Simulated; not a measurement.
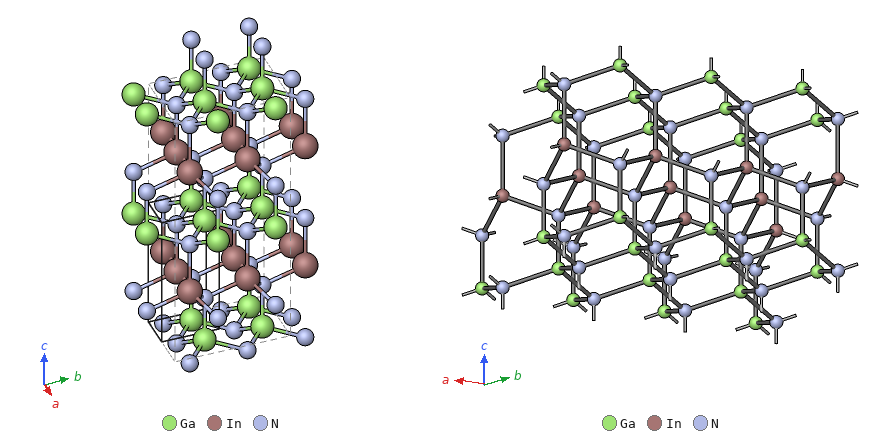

Left: the structure. Right: its underlying net. Nodes are coloured by element. Edges to nodes outside the piece are drawn as stubs.

InGaN2 (space group P3m1, No. 156). Coordinates: the input geometry of an electronic-structure calculation (not necessarily at equilibrium); the starting structure was generated, so it need not be a known form of this composition.

Bonds are taken as Ga–N below 2.3 Å and In–N below 2.4 Å. The graph is simplified in the usual way: terminal and isolated atoms are pruned, two-connected atoms become edges.

The result is a uninodal 4-connected, three-periodic net: Ga, In and N are 4-connected nodes. It is the lon net, known from lonsdaleite, wurtzite and tridymite. It is a single net, without interpenetration.

| node | links | point symbol | coordination sequence |
| --- | --- | --- | --- |
| Ga, In and N | 4 | 6^6 | 4 12 25 44 67 |

The HSE06 single point behind this (4 atoms in its input) took 14 s of wall time on 4 threads of Arm Neoverse V2, with a peak memory of 1.1 GiB. The host was shared, and the program was a development build.
